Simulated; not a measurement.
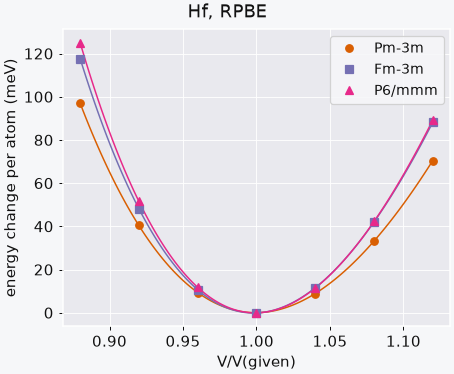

Plotted: energy change per atom against V/V(given), with one curve for each structure, for Hf. Each energy curve has its own zero, so the curves don't rank the structures.

Method: plane-wave DFT, scalar-relativistic PAW made under PBE with cores redone for the functional, no dispersion; the given relaxed cell is scaled uniformly, energy at zero smearing counts from the unscaled cell, pressure at the given Fermi-Dirac smearing is positive in compression. Level: RPBE, no spin polarisation.

- wave cutoff: 420 eV
- smearing width: 0.1 eV

Settings that differ: Pm-3m: k mesh 12×12×12; Fm-3m: k mesh 13×13×13; P6/mmm: k mesh 8×8×11; V(given) differs: Pm-3m 25.65 Å³/atom, Fm-3m 23.25 Å³/atom, P6/mmm 22.94 Å³/atom.

**Order the curves by fitted bulk modulus, smallest first.**

Pm-3m 71, Fm-3m 97, P6/mmm 102 GPa.

Cost: 21 timed runs behind this (RPBE equation of state) needed 1.2 to 13 s of wall time each (median 1.8 s), on 2 threads of various AMD EPYC, Arm Neoverse and Intel Xeon processors. The hosts were shared with other jobs. The program was a development build.
